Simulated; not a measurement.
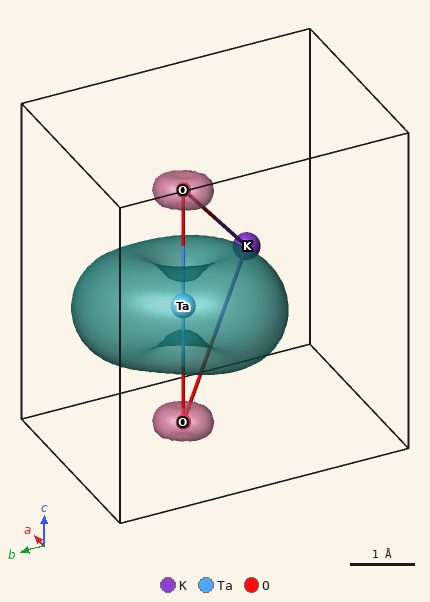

Figure 1: KTaO2. Isosurfaces of the magnetisation density (up minus down) at +0.04 (teal) and −0.04 e/Å³ (pink), seen at an oblique angle. Sticks mark near contacts.

Space group P-6m2; a structure generated by program, which may or may not match a known phase; spin-polarised.

All numbers below come from DFT PBE, scalar-relativistic, plane waves, PAW.

The density is the valence pseudo-density of a PAW calculation; it isn't the true density close to the nuclei.

### Describe the spin distribution.

The largest spin moments sit on Ta: +0.6 μB in one cell of 4 atoms, with smaller moments on other sites: K (up to +0.06 μB): parallel main moments, as they must be, since the calculation's own cell holds one magnetic site. The cell of the calculation (4 atoms) carries 2.0 μB of net spin moment.

The PBE cell relaxation behind this (4 atoms in its input) needed 24 min (wall time) on one thread of Intel Xeon at 2.5 GHz (Skylake/Cascade Lake), with a peak memory of 0.97 GiB. The host was shared, so the time is rough. The program was a development build.
